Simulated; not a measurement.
**Run report: Al2O3, band-structure calculation (part 2 of 2)**

Continued. System: Al2O3 (I4₁/amd, 20 atoms in the cell). Method: DFT PBE, scalar-relativistic, plane waves, PAW, no spin polarisation; cutoff 420 eV, 4×4×4 k-mesh, Gaussian smearing of 0.02 eV. The structure was made by a generator, so it may or may not be a known phase.

Geometry of the input (Å; fractional positions):
```
-7.4808  7.4808  4.5039
7.4808  -7.4808  4.5039
7.4808  7.4808  -4.5039
Al 0.8929  0.0421  0.8508
Al 0.1913  0.0421  0.1492
Al 0.7921  0.4413  0.6492
Al 0.7921  0.1429  0.3508
Al 0.5587  0.2079  0.3508
Al 0.8571  0.2079  0.6492
Al 0.9579  0.8087  0.8508
Al 0.9579  0.1071  0.1492
O  0.8750  0.1250  0.7500
O  0.9022  0.9022  0.8044
O  0.9022  0.0978  -0.0000
O  0.3750  0.1250  0.2500
O  0.0978  0.9022  0.0000
O  0.0978  0.0978  0.1956
O  0.6522  0.3478  0.5000
O  0.8478  0.3478  0.6956
O  0.8750  0.6250  0.7500
O  0.6522  0.1522  0.3044
O  0.8478  0.1522  0.5000
O  0.8750  0.1250  0.2500
```

Output, continued
```
  k-point 0: bands = ["-20.9004", "-20.6802", "-20.6523", "-20.6523", "-20.4323", "-20.3906", "-20.3906", "-20.1732", "-20.1481", "-20.1481", "-20.1090", "-20.1067", "-9.5843", "-8.9441", "-8.9441", "-8.5555", "-8.1575", "-7.9118", "-7.9118", "-7.2802", "-7.1188", "-7.1188", "-7.0729", "-6.9322", "-6.1374", "-6.1311", "-6.0583", "-5.7890", "-5.7326", "-5.7326", "-5.3580", "-5.3547", "-5.3140", "-5.3140", "-5.1264", "-5.1264", "-5.0313", "-5.0313", "-4.9756", "-4.9756", "-4.9712", "-4.9674", "-4.8079", "-4.5346", "-4.5267", "-4.5267", "-4.3448", "-3.9756", "-0.2948", "0.9306", "1.0817", "1.0817", "1.9997", "2.1623", "2.3493", "2.3712", "2.4235", "2.4980", "2.4980", "2.7698", "2.7698", "2.7742", "2.9219", "2.9219", "2.9844", "3.7777", "3.7874", "3.7874", "3.8621", "4.0753", "4.6865", "4.6865", "4.9372", "5.0601", "5.1926", "5.1926", "5.2112", "5.2112", "5.4563", "5.6078", "5.6603", "5.6603", "5.9686", "6.0272", "6.1354", "6.1908", "6.2192", "6.2192", "6.3030", "6.4350", "6.6149", "6.6997", "6.6997", "6.9035", "6.9303", "7.0117", "7.1756", "7.4776"]
  k-point 1: bands = ["-20.8835", "-20.7597", "-20.6348", "-20.5677", "-20.5079", "-20.4151", "-20.3117", "-20.1689", "-20.1680", "-20.1507", "-20.1086", "-20.1070", "-9.5243", "-9.1157", "-8.8778", "-8.4057", "-8.3863", "-7.9772", "-7.6600", "-7.2510", "-7.1834", "-7.1394", "-7.0504", "-6.9513", "-6.1373", "-6.1330", "-6.0425", "-5.8953", "-5.6992", "-5.6062", "-5.4779", "-5.3497", "-5.3278", "-5.2149", "-5.1620", "-5.1228", "-5.0667", "-5.0618", "-5.0229", "-4.9781", "-4.9198", "-4.8719", "-4.8051", "-4.6331", "-4.5435", "-4.5360", "-4.2408", "-4.0094", "-0.1929", "0.5112", "1.1731", "1.4839", "1.7911", "2.1300", "2.2403", "2.2977", "2.3630", "2.3726", "2.7335", "2.7948", "2.7968", "2.8588", "2.9402", "3.0757", "3.1899", "3.5528", "3.7809", "3.9143", "3.9728", "4.1814", "4.3768", "4.5732", "4.9285", "5.0823", "5.1227", "5.1822", "5.2173", "5.2511", "5.3725", "5.4492", "5.5143", "5.6107", "5.9187", "6.0925", "6.1389", "6.1531", "6.2326", "6.2761", "6.2858", "6.3324", "6.5899", "6.6400", "6.8682", "6.9402", "7.1756", "7.2070", "7.3244", "7.3869"]
  k-point 2: bands = ["-20.8346", "-20.8346", "-20.5844", "-20.5844", "-20.4796", "-20.4796", "-20.2272", "-20.2272", "-20.1583", "-20.1583", "-20.1078", "-20.1078", "-9.3555", "-9.3555", "-8.6884", "-8.6884", "-8.1499", "-8.1499", "-7.3726", "-7.3726", "-7.1909", "-7.1909", "-6.9996", "-6.9996", "-6.1361", "-6.1361", "-5.9898", "-5.9898", "-5.6078", "-5.6078", "-5.4586", "-5.4586", "-5.2485", "-5.2485", "-5.1293", "-5.1293", "-5.1106", "-5.1106", "-5.0005", "-5.0005", "-4.8146", "-4.8146", "-4.7872", "-4.7872", "-4.5495", "-4.5495", "-4.1044", "-4.1044", "0.0926", "0.0926", "1.4304", "1.4304", "1.8745", "1.8745", "2.2366", "2.2366", "2.3422", "2.3422", "2.7082", "2.7082", "2.9218", "2.9218", "3.2846", "3.2846", "3.3553", "3.3553", "3.7181", "3.7181", "4.0963", "4.0963", "4.5204", "4.5204", "4.9058", "4.9058", "5.0777", "5.0777", "5.1516", "5.1516", "5.4787", "5.4787", "5.6424", "5.6424", "5.6787", "5.6787", "5.9873", "5.9873", "6.3259", "6.3259", "6.4916", "6.4916", "6.6035", "6.6035", "7.0720", "7.0720", "7.3366", "7.3366", "7.4205", "7.4205"]
  k-point 12: bands = ["-20.8176", "-20.8176", "-20.6527", "-20.6527", "-20.3896", "-20.3896", "-20.2755", "-20.2755", "-20.1487", "-20.1487", "-20.1078", "-20.1078", "-9.2487", "-9.2487", "-8.9251", "-8.9251", "-7.9862", "-7.9862", "-7.3644", "-7.3644", "-7.1850", "-7.1850", "-7.0393", "-7.0393", "-6.1502", "-6.1502", "-5.9436", "-5.9436", "-5.7080", "-5.7080", "-5.3600", "-5.3600", "-5.2240", "-5.2240", "-5.1368", "-5.1368", "-5.1349", "-5.1349", "-5.0643", "-5.0643", "-4.7730", "-4.7730", "-4.7569", "-4.7569", "-4.6064", "-4.6064", "-4.0917", "-4.0917", "0.2244", "0.2244", "0.9526", "0.9526", "2.1730", "2.1730", "2.3055", "2.3055", "2.5662", "2.5662", "2.8134", "2.8134", "2.8421", "2.8421", "3.0272", "3.0272", "3.4997", "3.4997", "3.7463", "3.7463", "4.3305", "4.3305", "4.5228", "4.5228", "4.6163", "4.6163", "4.8708", "4.8708", "4.9175", "4.9175", "5.2969", "5.2969", "5.5424", "5.5424", "5.8213", "5.8213", "5.8642", "5.8642", "6.2605", "6.2605", "6.7761", "6.7761", "6.7977", "6.7977", "7.0608", "7.0608", "7.2786", "7.2786", "7.6247", "7.6247"]
--- Löwdin populations: 20 sites ---
  site symbol       q [e]
     0     Al      1.5216
     1     Al      1.5216
     2     Al      1.5216
     3     Al      1.5216
     4     Al      1.5216
     5     Al      1.5216
     6     Al      1.5216
     7     Al      1.5216
     8      O      6.9113
     9      O      6.9077
    10      O      6.9077
    11      O      6.9113
    12      O      6.9077
    13      O      6.9077
    14      O      6.9077
    15      O      6.9077
    16      O      6.9113
    17      O      6.9077
    18      O      6.9077
    19      O      6.9113
  spilling = 0.009584 (of n_electrons = 96.000000)
```

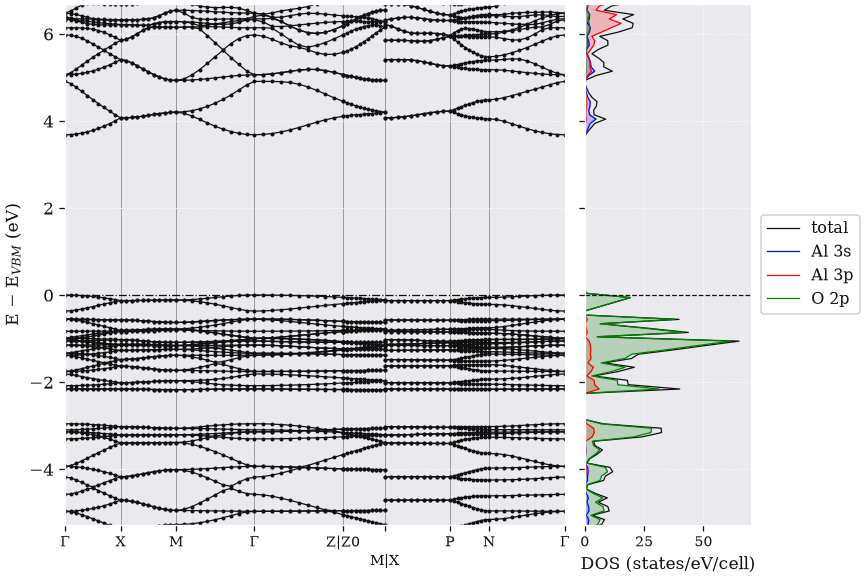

Band structure along Γ–X–M–Γ–Z|Z0–M|X–P–N–Γ and density of states (projected on Löwdin-orthogonalised atomic shells), with energies from the valence-band top. There is a gap of 3.68 eV on this path, direct, at Γ.

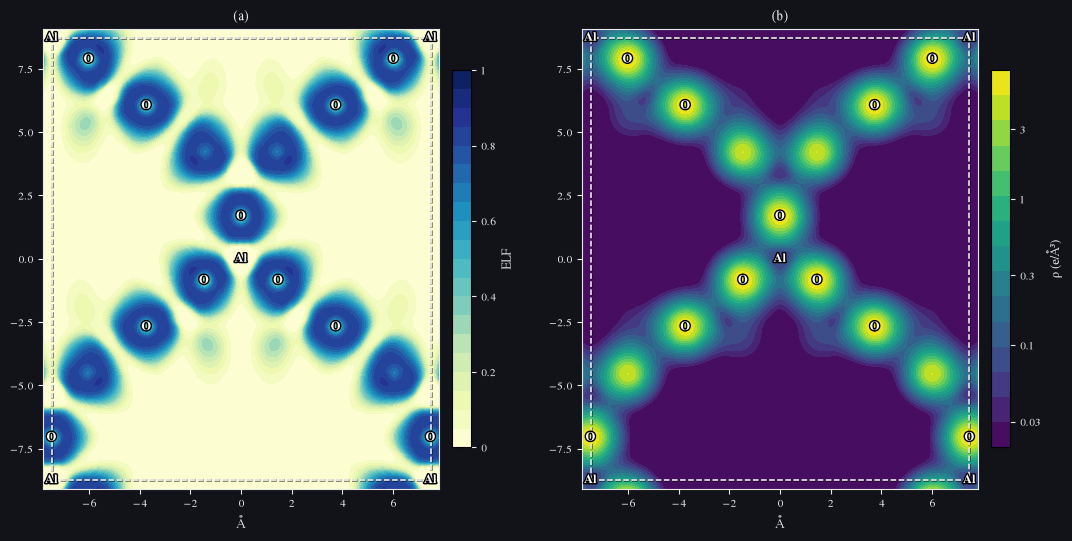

(a) ELF; (b) valence charge density (pseudo) on the (101) plane of the conventional cell. The plane passes through Al and O nuclei. Al–O (1.68 Å): ρ at the midpoint is about 0.89 e/Å³; the ELF is about 0.80 at the midpoint. The density dies away to nearly zero in the voids. In a PAW calculation such maps are meaningful between the atoms, not at the nuclei.

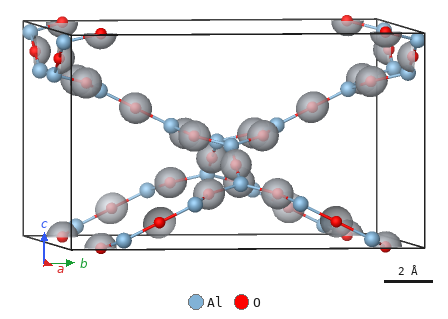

Isosurface of the valence charge density (pseudo) at 1.5 e/Å³ (grey), seen at an oblique angle. Sticks mark near contacts. The outline is the cell set on symmetry axes. At this value the density breaks into separate islands; it holds about 50 % of the electrons treated as valence. It is pinched off along the Al–O (1.68 Å) contacts. On the grid the lowest density along these lines, outside the cores, is 0.7 e/Å³ (Al–O, 1.68 Å).

Key numbers

| quantity | value |
| --- | --- |
| outcome | converged |
| space group (tolerance 0.01 Å) | I4₁/amd (141) |
| electrons treated | 96 |
| free energy | −11127.5070 eV |
| Fermi energy | −2.135 eV |
| gap on the k-point mesh | 3.68 eV |
| gap on the band path | 3.68 eV |
| pressure | 0.00 GPa |
| largest force (length of the vector) | 0.003 eV/Å |
| wall time | 2.8 min |
| peak memory | 2.3 GiB |

Notes

Notes on the run: the exchange-correlation potential is rough where the density is thin.

Hardware: one thread of AMD EPYC 9R45 (Zen 5). The host was shared with other jobs. The program was a development build.
